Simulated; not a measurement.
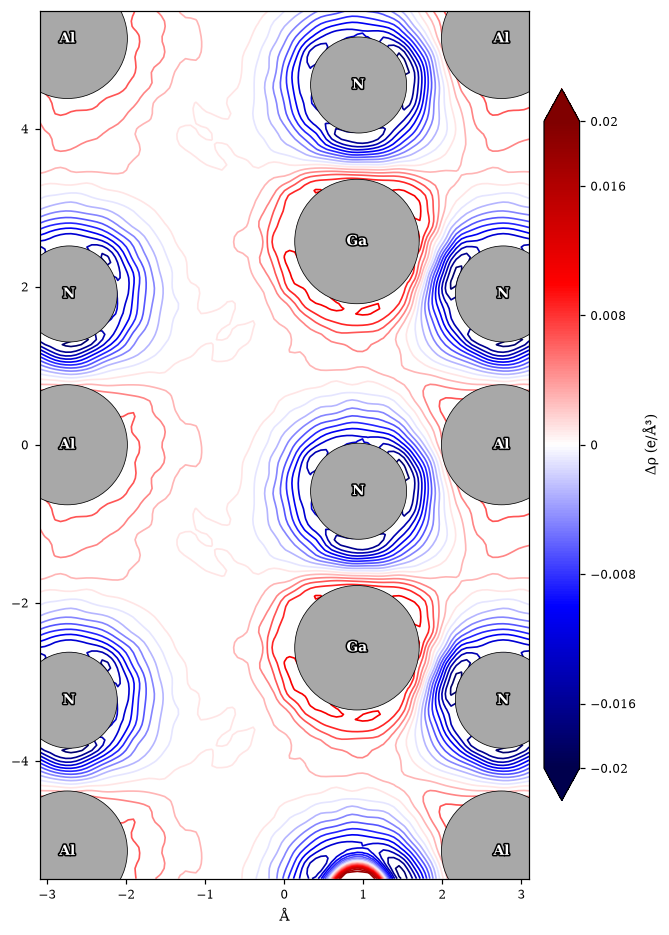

AlGaN2. Difference of the valence pseudo-densities of two functionals at the same geometry, on the (010) plane of the calculation cell: PBE less r2SCAN.

Both computed with an electronic-structure code (plane waves, PAW), on the same k-point mesh. Grey discs cover the atomic cores.

Where does the change of functional move the electrons?

Answer. Against r2SCAN, PBE gives more density around Ga (+0.007 e/Å³ on average at 1.0 Å from the nucleus), less density around N (−0.013 e/Å³ on average at 0.8 Å from the nucleus) and a change of −0.006 e/Å³ at the midpoint of Al–N.

Timing: of two timed runs behind this, the shorter took 5.3 min of wall time and the longer 12 min, on one thread of Intel Xeon at 2.5 GHz (Skylake/Cascade Lake). Shared hosts; development build.
